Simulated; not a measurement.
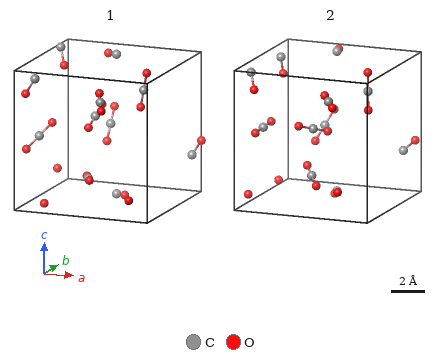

Two geometries of an amorphous cell of composition CO2, drawn at one scale. One is the start of a relaxation, the other its converged end. The picture is a ball-and-stick view of the cell of the calculation (origin shifted), seen slightly off an axis.

Level of theory: DFT PBE-D3(BJ), scalar-relativistic, plane waves, PAW. Settings: plane-wave cutoff 420 eV; k-point mesh 1 × 1 × 1; occupations fermi dirac; smearing width 0.02 eV; no spin polarisation; atoms relaxed in a fixed cell; force threshold 0.3 eV/Å; at most 15 steps.

**Which of the two is the end point?**

Structure 1 is the relaxed one. The cell holds 10 CO2. The run prepares the start of a later molecular dynamics calculation, from a guessed geometry. The atom that moves furthest is an O atom (1.81 Å along [−1 1 2]). By element the largest moves are O 1.81 Å, C 1.00 Å. The cell doesn't change. Among the contacts that change: C–O 1.179 → 1.170 Å. Over 14 accepted moves (16 points after the start) the energy falls by 1.533 eV per cell of the calculation. Largest force component: 1.2 eV/Å at the start, 0.026 eV/Å at the end. 2 steps only repeated the SCF at the same geometry. The forces were under the threshold at step 8 (counted from 0), but the run went on from there.

Limits of the set-up: the program's low-accuracy preset was used.

Run time: the PBE-D3(BJ) relaxation behind this (30 atoms in its input) took 46 s (wall time) on one thread of Intel Xeon 6975P-C (Granite Rapids), with a peak memory of 0.63 GiB. The command was `dft run input.yaml --threads 1 --pin off --max-ram 3072MiB --backend cpu --events-out ev --progress --plain --runs-dir out`. The host was shared, so the time is rough. The program was a development build.
